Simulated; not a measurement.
# ZrO: what the fields show

```cif
data_structure
_symmetry_space_group_name_H-M 'P 1'
_symmetry_Int_Tables_number 1
_cell_length_a 3.0425
_cell_length_b 3.0425
_cell_length_c 3.2088
_cell_angle_alpha 90.000
_cell_angle_beta 90.000
_cell_angle_gamma 90.013
_cell_volume 29.70
loop_
_atom_site_label
_atom_site_type_symbol
_atom_site_fract_x
_atom_site_fract_y
_atom_site_fract_z
_atom_site_occupancy
Zr1 Zr 0.00000 0.00000 0.00000 1
O1 O 0.50000 0.50000 0.00000 1
```

Space group P4/mmm (the run itself found Cmmm); a generated structure, not necessarily the stable one.

Method: Kohn-Sham DFT of a periodic cell, HSEsol, built-in PAW.

Core electrons are frozen (PAW), and the valence fields are smoothed inside the atomic spheres.

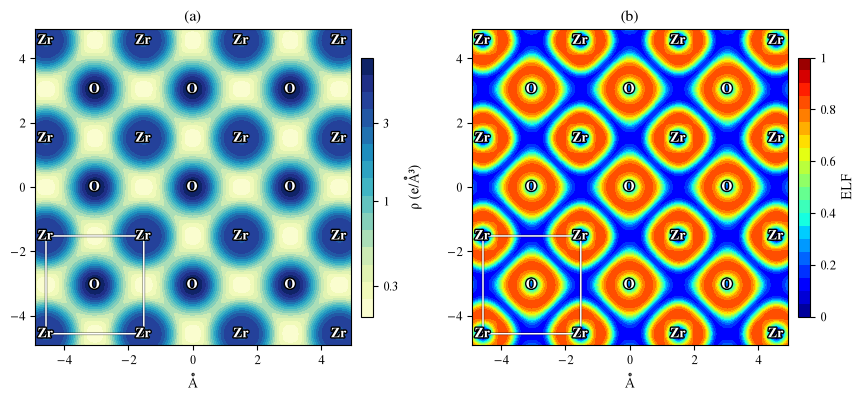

Figure 1. (a) valence electron density; (b) ELF on the (001) plane of the conventional cell.

What do the fields say about this system?

The plane passes through Zr and O nuclei. Zr–O (2.15 Å): the density is about 0.57 e/Å³ at the midpoint; the ELF peaks at about 0.80 in the valence shell of O, 0.6 Å from its nucleus, and drops to about 0.15 between the two atoms: no localised pair shows between them. Zr–Zr (3.04 Å): ρ is about 0.19 e/Å³ halfway; the ELF is about 0.10 at the midpoint; no localised pair shows between them. Between the atoms the lowest density in this plane is 0.19 e/Å³. The features right at Zr lie inside the PAW spheres, where the map follows smoothed inner orbitals and isn't to be read closely.

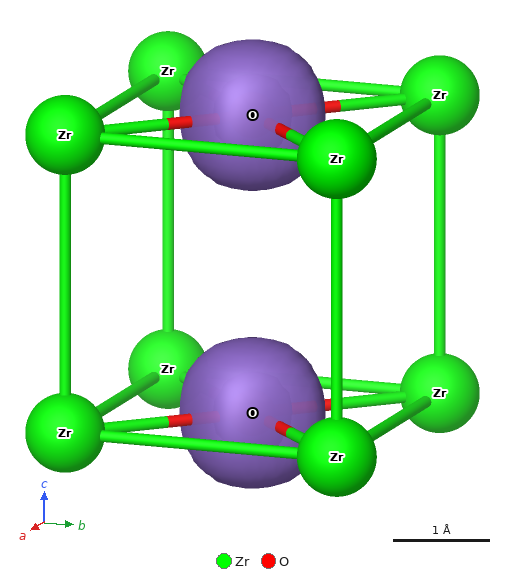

Figure 2. Isosurface of the electron localisation function at 0.75 (purple), seen slightly off an axis. Only the valence region is drawn (cores and ρ < 0.01 e/Å³ removed). Sticks mark near contacts.

What do the ELF domains correspond to?

The ELF exceeds this value in one region wrapped around O (its valence shell), counted in one cell of 2 atoms. Any copies at cell faces, edges or corners count once.

Does the calculation give a band gap?

It is gapless in this calculation (a metal or semimetal).

Run time: the HSEsol cell relaxation behind this (2 atoms in its input) took 3.8 min of wall time on one NVIDIA H100 GPU, with 2 threads of AMD EPYC 7R13 (Zen 3). The host was shared, and the program was a development build.
